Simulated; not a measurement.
Wannier-function calculation of WSe2

System: WSe2 (Fm-3m, 3 atoms in the cell).
Method: maximally localised Wannier functions of PBE bands, plane waves, PAW, no spin polarisation.

The structure was built on a prototype by a generator. The geometry comes from this level: r2SCAN. It belongs to a series of runs on one base structure; here: anion s p. Figures and captions count atoms from 1; the log counts them from 0 in places.

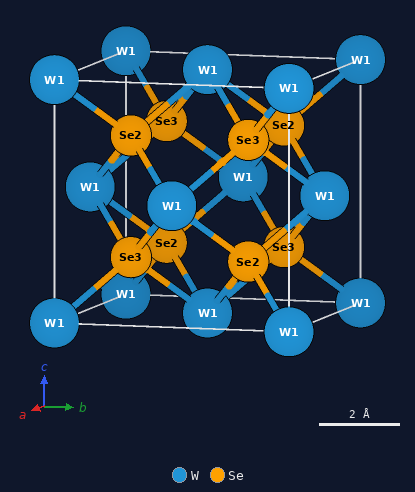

Fig. 1: The structure (ball-and-stick view of the cell 4 times as large as that of the calculation, set on its symmetry axes, seen slightly off an axis; atoms are numbered from 1 in the order of the input). An atom can appear more than once, as a periodic image.

**Summary**

| quantity | value |
| --- | --- |
| outcome | converged |
| space group (tolerance 0.01 Å) | Fm-3m (225) |
| electrons treated | 46 |
| free energy | −21322.2311 eV |
| total spread of the Wannier functions | 16.032 Å² |
| Fermi energy | 13.680 eV |
| band gap | none (metallic) |
| hardware | 4 threads of Arm Neoverse V1, 24 GiB of memory available, shared host |
| wall time | 2.5 s (CPU time 8.8 s) |
| peak memory | 0.34 GiB |

**Remarks**

Spin–orbit coupling is left out, which matters for W.

**Input**
```yaml
crystal:
  lattice:
    - [0.0, 3.0924832564, 3.0924832564]
    - [3.0924832564, 0.0, 3.0924832564]
    - [3.0924832564, 3.0924832564, 0.0]
  atoms:
    - { symbol: W, position: [0.0, 0.0, 0.0] }
    - { symbol: Se, position: [0.25, 0.25, 0.25] }
    - { symbol: Se, position: [0.75, 0.75, 0.75] }
kpoints:
  mp_grid: { grid: [6, 6, 6] }
  band_path:
    path:
      - [[0.0, 0.0, 0.0], [0.5, 0.0, 0.5], [0.625, 0.25, 0.625]]
      - [[0.375, 0.375, 0.75], [0.0, 0.0, 0.0], [0.5, 0.5, 0.5], [0.5, 0.25, 0.75], [0.5, 0.0, 0.5]]
    npoints: 10
hamiltonian:
  xc: pbe
scf:
  occupations: { method: fermi_dirac, width: 0.02 }
  n_extra_bands: 6
output:
  forces: false
  stress: false
  eigenvalues: true
  wannier:
    kmesh: [4, 4, 4]
    projections: [{ species: Se, l: s, shell: 4 }, { species: Se, l: p, shell: 4 }]
    minimise: true
    write_hr: true
    conv_tol: 1.0e-08
    max_iter: 3000
  write_density: true
  write_potential: true
  elf: true
  volumetric_format: npy
```

**File wannier.win**
```
! dft wannier90 interface
! projections by site (counted from 0) and shell: 1 4S, 2 4S, 1 4P, 2 4P
! states of the run's bands (counted from 1): 15-16, combinations of 17-24
! their least projectability: 0.5335
num_bands = 8
num_wann  = 8
num_iter  = 2000
conv_tol = 1e-8
conv_window = 5
guiding_centres = true
write_hr = true

begin unit_cell_cart
Ang
                      0.0             3.0924832564             3.0924832564
             3.0924832564                      0.0             3.0924832564
             3.0924832564             3.0924832564                      0.0
end unit_cell_cart

begin atoms_frac
W                        0.0                      0.0                      0.0
Se                      0.25                     0.25                     0.25
Se                      0.75                     0.75                     0.75
end atoms_frac

mp_grid = 4 4 4
```

Launch command:
```bash
dft run input.yaml --threads 4 --pin off --max-ram 3686MiB --backend cpu --events-out ev --progress --plain --runs-dir out
```

**Log**
```
scf.n_extra_bands = 6 over 23 filled bands (N_el = 46.0): the run solves 29 bands
Engine: dft, aarch64-unknown-linux-gnu
Pseudopotentials: kind: paw
Pseudopotential: W, paw, valence charge 14, recommended cutoff 420 eV (normal), W.paw
Pseudopotential: Se, paw, valence charge 16, recommended cutoff 420 eV (normal), Se.paw
Functional definition: PBE
  parameter kappa = 0.804
  parameter beta = 0.06672455060314922
  exchange = pbe_x(kappa = kappa, mu = beta*pi^2/3)
  correlation = pbe_c(beta = beta)
Crystal: 3 atoms, lattice volume = 59.150 Å³
Basis set: ecut = 420 eV, 1139 PW (Γ)
Bands: 29, of which v1, the nominal top of the filled ones, is band 23 counted from 1 (22 counted from 0)
Symmetry: 48 space group operations
Space group: Fm-3m (ITA 225), of the structure as read, at distance tolerance 3.9e-5 Å
k-points: 16 of 216
Non-local potential: W, projectors of the file, l = 0: 3, l = 1: 2, l = 2: 2, l = 3: 1
Non-local potential: Se, projectors of the file, l = 0: 2, l = 1: 2, l = 2: 3, l = 3: 1
PAW form: soft (Blöchl's): semilocal exchange-correlation on the pseudo side does not see the compensation charge
PAW one-centre angular grid: W, 590 points (default); XC on 64 Gauss nodes
PAW one-centre angular grid: Se, 590 points (default); XC on 64 Gauss nodes
Initial density: superposition of atomic densities (neutral atoms: chi_scale 0, normalization atom), corrected by the library's trained network
Initial wavefunctions: pseudopotential atomic-orbital guess
Functional: x = pbe(κ = 0.804, μ = 0.2195149727645171), c = pbe(β = 0.06672455060314922)
SCF iter   1: F=—  HF=-21322.229370 eV  |F-HF|=—  |Δ(HF+E_count)|=         —  Δρ=7.04e-3  dr2=2.08e-2  ethr=1.77e-3  ⟨swp⟩=6.1  Hψ=1953  notcnv=0
preconditioner: auto → LDOS  [metal: Δε(μ)=0.023 eV  Ē_g=9.169 eV  σ=0.020 eV  W_gap=0.27  n_scr=14 (ndim 8)  ℏωp=20.5 eV  f_vac=0.054  D(μ)=6.57/eV (n_scr^D=88)  β→1.0]
SCF iter   2: F=—  HF=-21322.230734 eV  |F-HF|=—  |Δ(HF+E_count)|=   1.36e-3  Δρ=1.91e-3  dr2=2.17e-3  ethr=4.52e-5  ⟨swp⟩=3.1  Hψ=844  notcnv=0  defer=16
SCF iter   3: F=—  HF=-21322.231220 eV  |F-HF|=—  |Δ(HF+E_count)|=   4.86e-4  Δρ=8.62e-4  dr2=4.54e-4  ethr=4.72e-6  ⟨swp⟩=2.4  Hψ=848  notcnv=0  defer=16
SCF iter   4: F=—  HF=-21322.231159 eV  |F-HF|=—  |Δ(HF+E_count)|=   6.17e-5  Δρ=4.52e-4  dr2=2.27e-4  ethr=9.88e-7  ⟨swp⟩=2.0  Hψ=818  notcnv=0  defer=16
SCF iter   5: F=—  HF=-21322.231100 eV  |F-HF|=—  |Δ(HF+E_count)|=   5.85e-5  Δρ=1.25e-4  dr2=7.88e-6  ethr=4.92e-7  ⟨swp⟩=2.0  Hψ=794  notcnv=0  defer=16
SCF iter   6: F=—  HF=-21322.231106 eV  |F-HF|=—  |Δ(HF+E_count)|=   6.17e-6  Δρ=3.59e-5  dr2=1.33e-6  ethr=1.71e-8  ⟨swp⟩=2.9  Hψ=780  notcnv=0  defer=16
SCF iter   7: F=-21322.231107 eV  HF=-21322.231107 eV  |F-HF|=7.44e-9  |Δ(HF+E_count)|=   2.96e-7  Δρ=5.38e-6  dr2=2.43e-8  ethr=2.17e-10  ⟨swp⟩=6.0  Hψ=1511  notcnv=0
SCF 1 converged in 7 iterations: F = -21322.231107 eV  dr2 = 2.43e-8
  greatest PAW one-centre occupation: 1.000 electrons in one spin orbital (limit 2), on the Se atom at site 2 (counted from 0), in its partial waves of l = 2
```

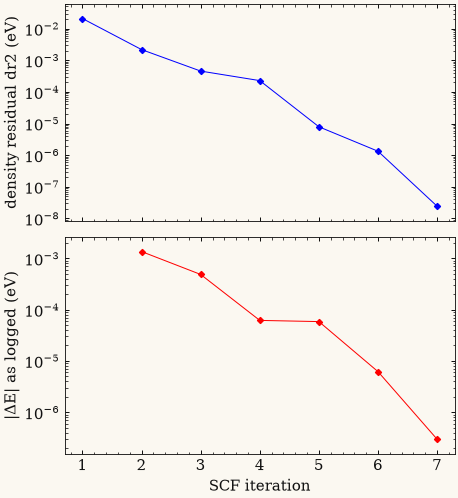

Fig. 2: Convergence of the self-consistent field: density residual dr2 and size of the energy change against the SCF iteration. The residual falls at every step.

```
NSCF: frozen V_eff on 62 k-points
NSCF: frozen V_eff on 11 k-points
the Wannier pass solved 11 of the 64 points of its mesh, and has the states at the others by symmetry: states obtained by the crystal's operations at points that were solved too leave a residual of 4.43e-13 eV (read by the count's bands and the next), within 6.67e-6 eV
NSCF: frozen V_eff on 11 k-points
the Wannier pass solved 11 of the 64 points of its mesh, and has the states at the others by symmetry: states obtained by the crystal's operations at points that were solved too leave a residual of 3.32e-13 eV (read by the count's bands and the next), within 6.67e-6 eV
SCF converged after 7 iterations
Free energy (F): -21322.231107 eV
Harris-Foulkes:  -21322.231107 eV  (|F-HF|=7.44e-9)
Internal energy: -21322.223511 eV  (E = F + TS)
E sigma→0 (E₀):  -21322.227309 eV
Entropy (-TS):   -0.007596 eV (-2.532 meV/atom)
Fermi energy:    13.679511 eV
--- Per-component energies (eV) ---
  E_band       = -811.096436
  E_kinetic    = 687.980255
  E_local      = -5206.146401  (includes V_loc(G=0)·N_el)
  E_nonlocal   = -1187.243292
  E_hartree    = 2509.608409
  E_xc         = -475.012956
  E_vxc        = -434.933022  (∫ρ·V_xc dr)
  E_paw        = -12386.766715  (= ΣΔE_a)
  E_vpaw       = 310.036517  (= ΣTr[D̂ρ^β])
  E_aug_tail   = -0.001230  (compensation charges beyond the density's cutoff)
  E_ewald      = -5264.641580
  E_smearing   = -0.007596  (= −TS)
  E_closure    = 0.000000  (closes the sum)
  Σ components = -21322.231107   (vs F -21322.231107, Δ=0.00e0)
--- Band table (eV; the first three rows and the last of 16) ---
  k-point 0: bands = ["-60.4271", "-34.4243", "-34.4243", "-34.4231", "-34.4231", "-34.4231", "-34.4177", "-34.4177", "-34.4177", "-34.4105", "-34.4105", "-24.6671", "-24.6671", "-24.6671", "-1.9365", "2.3137", "7.8835", "7.8835", "7.8835", "12.8493", "12.8493", "13.2679", "13.2679", "13.2679", "17.8823", "18.0277", "18.0277", "18.0277", "18.1115"]
  k-point 1: bands = ["-60.4270", "-34.4234", "-34.4234", "-34.4227", "-34.4227", "-34.4225", "-34.4180", "-34.4180", "-34.4180", "-34.4114", "-34.4114", "-24.6717", "-24.6679", "-24.6679", "-1.6775", "1.8533", "8.0732", "8.0732", "8.6159", "11.8319", "11.8319", "12.0206", "13.9919", "13.9919", "16.0149", "17.3090", "17.3090", "18.8195", "19.3910"]
  k-point 2: bands = ["-60.4269", "-34.4217", "-34.4217", "-34.4211", "-34.4208", "-34.4208", "-34.4189", "-34.4189", "-34.4189", "-34.4139", "-34.4139", "-24.6808", "-24.6694", "-24.6694", "-0.9886", "0.9594", "8.5192", "8.5192", "9.7596", "10.3788", "10.9990", "10.9990", "13.6954", "13.6954", "15.1497", "17.5844", "17.5844", "19.6499", "21.0837"]
  k-point 15: bands = ["-60.4268", "-34.4225", "-34.4218", "-34.4208", "-34.4203", "-34.4202", "-34.4200", "-34.4192", "-34.4180", "-34.4146", "-34.4122", "-24.6828", "-24.6769", "-24.6739", "0.0290", "0.4222", "6.4647", "7.7715", "9.2938", "10.7238", "11.4396", "13.2584", "13.9311", "14.6794", "15.4203", "16.1592", "17.8728", "18.8864", "20.9009"]
Wannier search: line search 1 of at most 3000: gauge-dependent spread (as the search counts it) 5.8000398 Å², largest recent change 4.2e-1 Å² and fall left 7.1e-4 Å² against conv_tol 1.0e-8 Å², 0 stops escaped
```

**File rho_z.tsv**
```
# z_ang	rho[e/angstrom^3]
# format = dft-planar-average/11
# lattice	0.000000000	3.092483256	3.092483256
# lattice	3.092483256	0.000000000	3.092483256
# lattice	3.092483256	3.092483256	0.000000000
# sites	3
# site	74	0.000000000	0.000000000	0.000000000
# site	34	1.546241628	1.546241628	1.546241628
# site	34	4.638724885	4.638724885	4.638724885
0.000000	8.207263e-1
0.145781	8.199477e-1
0.291562	8.180613e-1
0.437343	8.238337e-1
0.583124	8.677793e-1
0.728905	9.891673e-1
0.874686	1.173248e0
1.020467	1.307259e0
1.166248	1.261005e0
1.312030	1.027041e0
1.457811	7.283784e-1
1.603592	4.873283e-1
1.749373	3.400430e-1
1.895154	2.651605e-1
2.040935	2.337866e-1
2.186716	2.258545e-1
2.332497	2.337866e-1
2.478278	2.651605e-1
2.624059	3.400430e-1
2.769840	4.873283e-1
2.915621	7.283784e-1
3.061402	1.027041e0
3.207183	1.261005e0
3.352964	1.307259e0
3.498745	1.173248e0
3.644526	9.891673e-1
3.790308	8.677793e-1
3.936089	8.238337e-1
4.081870	8.180613e-1
4.227651	8.199477e-1
```

**File v_z.tsv**
```
# z_ang	v_es[eV]	v_tot[eV]
# format = dft-planar-average/11
# xc	pbe
# density_cutoff_ev	1680
# datasets	W=:simpson_from_first_knot:soft	Se=:simpson_from_first_knot:soft
# lattice	0.000000000	3.092483256	3.092483256
# lattice	3.092483256	0.000000000	3.092483256
# lattice	3.092483256	3.092483256	0.000000000
# sites	3
# site	74	0.000000000	0.000000000	0.000000000
# site	34	1.546241628	1.546241628	1.546241628
# site	34	4.638724885	4.638724885	4.638724885
0.000000	2.291976e0	-1.107817e1
0.145781	2.337638e0	-1.098314e1
0.291562	2.620374e0	-1.054763e1
0.437343	3.342784e0	-9.581483e0
0.583124	4.474812e0	-8.134557e0
0.728905	5.852066e0	-6.376430e0
0.874686	7.301416e0	-4.502781e0
1.020467	8.652471e0	-2.702971e0
1.166248	9.759650e0	-1.136913e0
1.312030	1.057754e1	1.033091e-1
1.457811	1.119422e1	1.104889e0
1.603592	1.170500e1	2.012496e0
1.749373	1.217811e1	2.857159e0
1.895154	1.268474e1	3.630147e0
2.040935	1.317567e1	4.277988e0
2.186716	1.339467e1	4.552924e0
2.332497	1.317567e1	4.277988e0
2.478278	1.268474e1	3.630147e0
2.624059	1.217811e1	2.857159e0
2.769840	1.170500e1	2.012496e0
2.915621	1.119422e1	1.104889e0
3.061402	1.057754e1	1.033091e-1
3.207183	9.759650e0	-1.136913e0
3.352964	8.652471e0	-2.702971e0
3.498745	7.301416e0	-4.502781e0
3.644526	5.852066e0	-6.376430e0
3.790308	4.474812e0	-8.134557e0
3.936089	3.342784e0	-9.581483e0
4.081870	2.620374e0	-1.054763e1
4.227651	2.337638e0	-1.098314e1
```

**File wannier.spreads.toml**
```
omega_i_ang2 = 14.039873519332446
omega_d_ang2 = 0.016802647752658887
omega_od_ang2 = 1.9749561410462029
omega_total_ang2 = 16.031632308131307
least_projectability = 0.5334872552165527
b_vectors_match_mmn = true
n_iter = 22
converged = true
rejected_fitted_steps = 0

[[wannier]]
r = [1.9881933792975326, 1.9881933797822557, 1.1042898765847284]
spread = 2.003954038016147

[[wannier]]
r = [5.080676636110507, 4.196773133178641, 4.196773133285646]
spread = 2.0039540383600567

[[wannier]]
r = [4.196773133276184, 5.080676636149717, 4.196773133155156]
spread = 2.0039540384332852

[[wannier]]
r = [4.196773133144582, 4.1967731332564036, 5.080676635819964]
spread = 2.0039540385334647

[[wannier]]
r = [5.080676635886145, 5.080676635861954, 5.08067663619285]
spread = 2.003954038546638

[[wannier]]
r = [1.1042898768248552, 1.988193379384416, 1.988193379806855]
spread = 2.0039540385527594

[[wannier]]
r = [1.1042898767842928, 1.1042898765327902, 1.104289877067878]
spread = 2.003954038718682

[[wannier]]
r = [1.9881933798837064, 1.104289877035662, 1.9881933794765918]
spread = 2.003954038970493

[[curvature_check]]
after_line_search = 9
omega_tilde_before_ang2 = 5.799084398696047
krylov_steps = 47
lowest_ritz_value_ang2 = -2.4881162663601106
residual_ang2 = 6.0207861032141246e-12
settled = true
first_negative_step = 3
curvature_along_ang2 = -1.6745122060271744
angle_rad = 1.5707963267948966
omega_tilde_after_ang2 = 3.8176818282708807
outcome = "escaped"

[[curvature_check]]
after_line_search = 22
omega_tilde_before_ang2 = 1.9917587887988617
krylov_steps = 24
lowest_ritz_value_ang2 = 1.8653360113304436
residual_ang2 = 2.688013917995249e-8
settled = true
outcome = "no-negative-curvature"
```

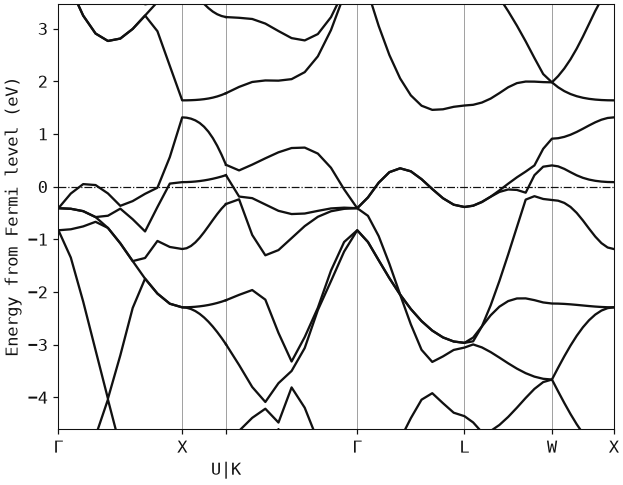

Fig. 3: Band structure along Γ–X–U|K–Γ–L–W–X, with energies from the Fermi level. Bands cross the Fermi level: a metal at this level of theory.

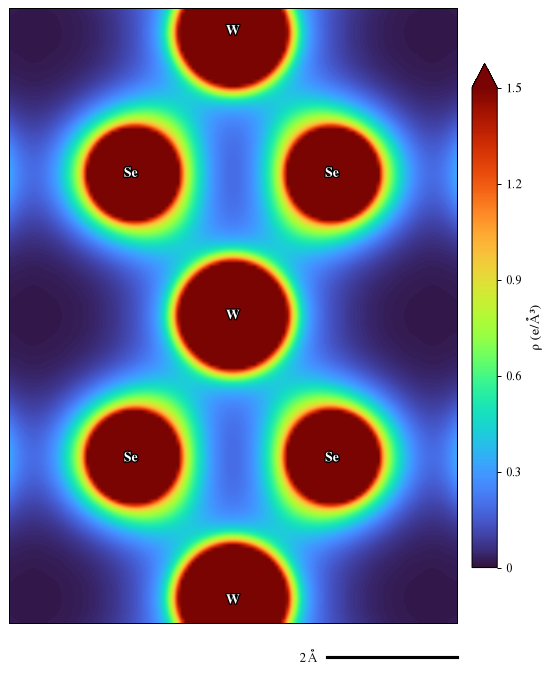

Fig. 4: Valence charge density (pseudo) on the (101) plane of the conventional cell. Atoms in the plane: W and Se. W–Se (2.68 Å): the density is about 0.43 e/Å³ at the midpoint. Away from the nuclei the density in this plane falls to 0.01 e/Å³ at its lowest. In a PAW calculation such maps are meaningful between the atoms, not at the nuclei.
